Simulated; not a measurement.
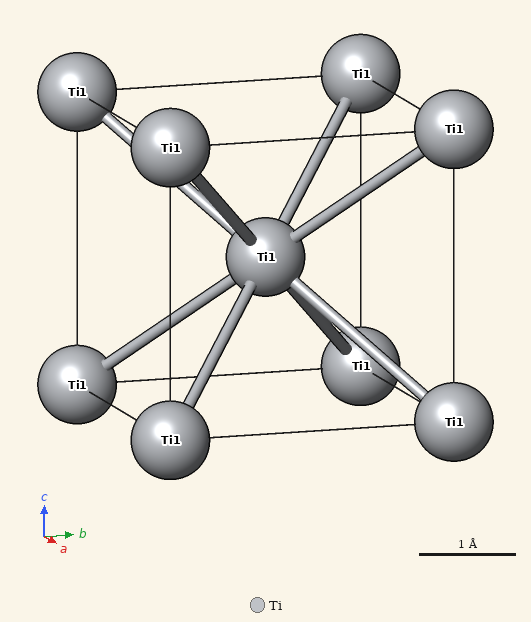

**Figure 1.** The structure (ball-and-stick view of the cell 2 times as large as that of the calculation, set on its symmetry axes, seen slightly off an axis; atoms are numbered from 1 in the order of the input).

**Band-structure calculation, with input and output: Ti**

Ti (1 atom in the cell), computed with DFT with r2SCAN, PAW plane waves, no spin polarisation.

The structure is a generated one, with these elements put on the sites of a known structure type; it need not be a known phase. Figures and captions count atoms from 1; the log counts them from 0 in places.

Log
```
Engine: dft, x86_64-unknown-linux-gnu
Pseudopotentials: kind: paw
Pseudopotential: Ti, paw, valence charge 12, recommended cutoff 500 eV (meta_gga), Ti.paw
Functional definition: r2SCAN
  parameter k0 = 0.174
  parameter k1 = 0.065
  parameter a1 = 4.9479
  exchange = r2scan_x(k0 = k0, k1 = k1, a1 = a1)
  correlation = r2scan_c
Crystal: 1 atoms, lattice volume = 15.035 Å³
Basis set: ecut = 500 eV, 381 PW (Γ), exchange–correlation on 80×80×80 points (64 copies of the dense FFT grid, shifted against one another)
Bands: 10, of which v1, the nominal top of the filled ones, is band 6 counted from 1 (5 counted from 0)
Symmetry: 48 space group operations
Space group: Im-3m (ITA 229), of the structure as read, at distance tolerance 7.4e-4 Å
k-points: 120 of 3375
Non-local potential: Ti, projectors of the file, l = 0: 3, l = 1: 2, l = 2: 3, l = 3: 1
PAW form: soft (Blöchl's): semilocal exchange-correlation on the pseudo side does not see the compensation charge
PAW frozen core: Ti, regenerated for the run's functional (the file was generated under x = pbe(κ = 0.804, μ = 0.2195149727645171), c = pbe(β = 0.06672455060314922))
PAW one-centre angular grid: Ti, 590 points (default); XC on 160 Gauss nodes
Initial density: read from a saved state, or passed on in memory by an earlier SCF of this step, an earlier step, the calling program or the single point that the run made first
Initial wavefunctions: pseudopotential atomic-orbital guess
Functional: x = r2scan, c = r2scan; τ floored in thin density (d = 2e-4 eV/Å³)
iter 1 solved again at ethr=5.71e-7 eV; its pass at ethr=3.10e-3 eV (dr2=6.86e-5 eV) is discarded
SCF iter   1: F=-2504.150656 eV  HF=-2504.150199 eV  |F-HF|=4.57e-4  |Δ(HF+E_count)|=         —  Δρ=1.45e-3  dr2=6.21e-5  dr2_τ=1.94e-3  ethr=5.71e-7  ⟨swp⟩=2.0  Hψ=8889  notcnv=0
preconditioner: auto → none  [metal: Δε(μ)=0.031 eV  Ē_g=5.048 eV  σ=0.100 eV  W_gap=0.08  n_scr=0 (ndim 8)  ℏωp=19.2 eV  f_vac=0.000  D(μ)=1.85/eV (n_scr^D=18)]
SCF iter   2: F=-2504.150707 eV  HF=-2504.150682 eV  |F-HF|=2.57e-5  |Δ(HF+E_count)|=   4.83e-4  Δρ=6.62e-4  dr2=1.12e-5  dr2_τ=1.07e-5  ethr=5.18e-7  ⟨swp⟩=2.0  Hψ=1995  notcnv=0
SCF iter   3: F=-2504.150710 eV  HF=-2504.150708 eV  |F-HF|=1.77e-6  |Δ(HF+E_count)|=   2.66e-5  Δρ=1.10e-4  dr2=5.06e-7  dr2_τ=5.96e-7  ethr=9.32e-8  ⟨swp⟩=2.3  Hψ=1846  notcnv=0
SCF iter   4: F=-2504.150710 eV  HF=-2504.150710 eV  |F-HF|=1.03e-7  |Δ(HF+E_count)|=   1.99e-6  Δρ=3.62e-5  dr2=1.19e-7  dr2_τ=2.24e-8  ethr=8.33e-10  ⟨swp⟩=8.5  Hψ=8171  notcnv=0
SCF iter   5: F=-2504.150710 eV  HF=-2504.150710 eV  |F-HF|=8.78e-9  |Δ(HF+E_count)|=   1.36e-7  Δρ=1.51e-5  dr2=3.03e-8  dr2_τ=2.79e-9  ethr=8.33e-10  ⟨swp⟩=7.6  Hψ=7620  notcnv=0
SCF 1 converged in 5 iterations: F = -2504.150710 eV  dr2 = 3.03e-8
  greatest PAW one-centre occupation: 1.001 electrons in one spin orbital (limit 2), on the Ti atom at site 0 (counted from 0), in its partial waves of l = 1
```

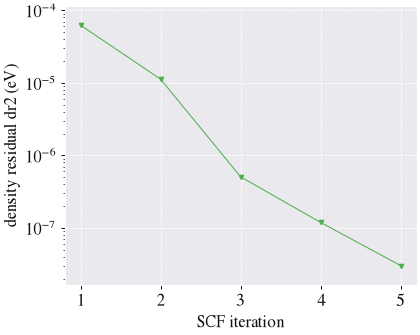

**Figure 2.** Convergence of the self-consistent field: density residual dr2 against the SCF iteration. The residual falls at every step.

```
NSCF: frozen V_eff on 57 k-points
SCF converged after 5 iterations
Free energy (F): -2504.150710 eV
Harris-Foulkes:  -2504.150710 eV  (|F-HF|=8.78e-9)
Internal energy: -2504.089940 eV  (E = F + TS)
E sigma→0 (E₀):  -2504.120325 eV
Entropy (-TS):   -0.060770 eV (-60.770 meV/atom)
Fermi energy:    15.533252 eV
--- Per-component energies (eV) ---
  E_band       = -139.017216
  E_kinetic    = 276.958266
  E_local      = -730.752121  (includes V_loc(G=0)·N_el)
  E_nonlocal   = 8.211780
  E_hartree    = 306.797058
  E_xc         = -94.000299
  E_vxc        = -134.530487  (∫ρ·V_xc dr)
  E_paw        = -1057.722447  (= ΣΔE_a)
  E_vpaw       = -181.783416  (= ΣTr[D̂ρ^β])
  E_aug_tail   = 0.000094  (compensation charges beyond the density's cutoff)
  E_vtau       = 9.290742  (kinetic-family band-sum trace: ∫τ·v_τ [+ j·A + Jᵃ·Aᵃ] dr)
  E_ewald      = -1213.328814
  E_core_change = -0.253457  (= ΣΔE_core)
  E_smearing   = -0.060770  (= −TS)
  E_closure    = 0.000000  (closes the sum)
  Σ components = -2504.150710   (vs F -2504.150710, Δ=0.00e0)
--- Forces (eV/Å), atoms counted from 1 ---
  atom   1  Ti    -0.00000000     0.00000000     0.00000000
  max |Σ_I F_I| component: 6.78e-32 eV/Å
--- Stress (GPa, compression-positive) ---
       18.869800       0.000000       0.000000
        0.000000      18.869800      -0.000000
        0.000000      -0.000000      18.869800
  P = ⅓ Tr σ = 18.8698 GPa (188.698 kbar)
--- Band table (eV; the first three rows and the last of 120) ---
  k-point 0: bands = ["-43.0932", "-17.6787", "-17.6787", "-17.6787", "8.9282", "16.8078", "16.8078", "16.8078", "18.9286", "18.9286"]
  k-point 1: bands = ["-43.0829", "-17.7288", "-17.6932", "-17.6792", "9.1106", "16.7162", "16.7788", "16.9449", "18.8185", "18.9333"]
  k-point 2: bands = ["-43.0536", "-17.8692", "-17.7341", "-17.6807", "9.6346", "16.4662", "16.6412", "17.3447", "18.6081", "18.9533"]
  k-point 119: bands = ["-42.6919", "-18.4050", "-18.3948", "-18.3948", "12.7431", "12.7458", "20.2378", "20.2378", "20.3764", "25.3242"]
--- Löwdin populations: 1 site ---
  site symbol       q [e]
     0     Ti     11.8849
  spilling = 0.009589 (of n_electrons = 12.000000)
--- Bader charges: 1 site ---
  site symbol  charge [e]  shift [e]
     0     Ti      0.0000     0.0000
  estimated error of the sums over rays = 2.8e-7 e
```

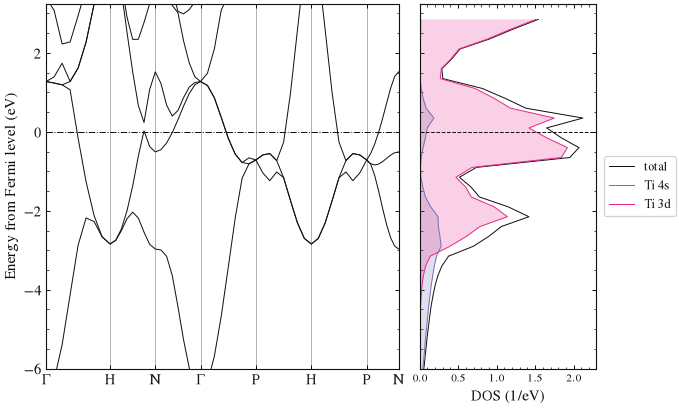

**Figure 3.** Band structure along Γ–H–N–Γ–P–H–P–N and density of states (projected on Löwdin-orthogonalised atomic shells), with energies from the Fermi level. Bands cross the Fermi level: a metal at this level of theory.

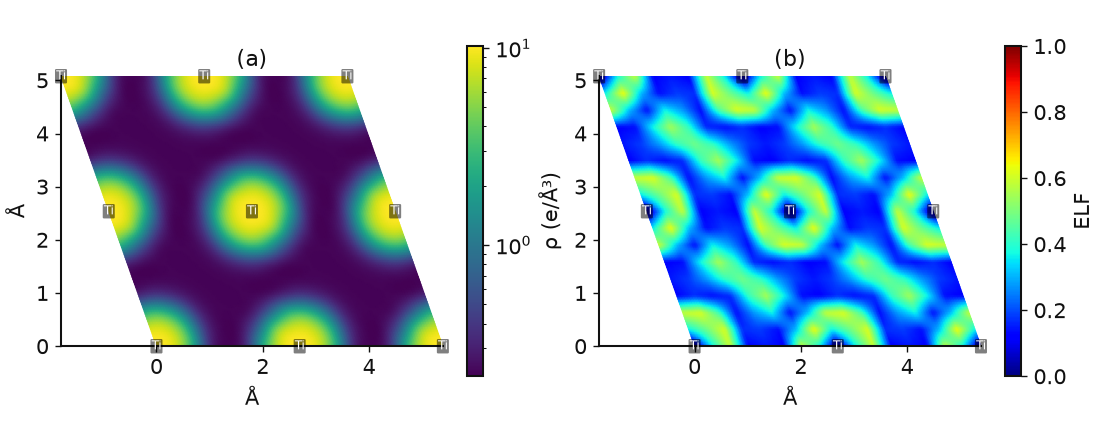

**Figure 4.** (a) valence pseudo-density; (b) electron localisation function on the plane of lattice vectors 2 and 3 of the input at fractional height 0.000 along vector 1, 2 × 2 cells, interpolated from points about 0.3 Å apart. The plane passes within 0.2 Å of Ti sites. The density in this plane falls to 0.22 e/Å³ at its lowest. The fields are smooth PAW fields, not the true ones close to the nuclei.

The run was set up as follows.

Input
```yaml
crystal:
  lattice:
    - [-1.55484, 1.55484, 1.55484]
    - [1.55484, -1.55484, 1.55484]
    - [1.55484, 1.55484, -1.55484]
  atoms:
    - { symbol: Ti, position: [0.0, 0.0, 0.0] }
  symmetry: { tolerance: 0.0003 }
kpoints:
  mp_grid: { grid: [15, 15, 15], shift: [0, 0, 0] }
  band_path:
    path:
      - [0.0, 0.0, 0.0]
      - [0.5, -0.5, 0.5]
      - [0.0, 0.0, 0.5]
      - [0.0, 0.0, 0.0]
      - [0.25, 0.25, 0.25]
      - [0.5, -0.5, 0.5]
      - [0.25, 0.25, 0.25]
      - [0.0, 0.0, 0.5]
    npoints: 8
magnetization:
  spin_polarized: false
scf:
  occupations: { method: fermi_dirac }
  lower_state_search: "off"
  max_iter: 200
hamiltonian:
  pseudopotentials: { kind: paw }
  xc: r2scan
basis:
  ecutwfc: 500
  fft_grid_basis: typed
output:
  forces: true
  stress: true
  eigenvalues: true
  bader: true
  populations: true
  elf: true
  write_potential: true
  volumetric_format: npy
  dos:
    e_range: [-12, 8]
    de: 0.05
    projected: { site_lists: { Ti: [Ti] } }
checkpoint:
  read: saved_state
```

Summary

| quantity | value |
| --- | --- |
| outcome | converged |
| space group (tolerance 0.01 Å) | Im-3m (229) |
| electrons treated | 12 |
| free energy | −2504.1507 eV |
| Fermi energy | 15.533 eV |
| pressure | 18.87 GPa |
| electronic character | metal |
| largest force (length of the vector) | under 0.001 eV/Å |
| hardware | 1 thread of an x86-64 CPU, shared host |
| wall time | 9.4 s |
| peak memory | 0.37 GiB |

The cell is under a pressure of 18.9 GPa at this level, so it is not at its volume of zero pressure.
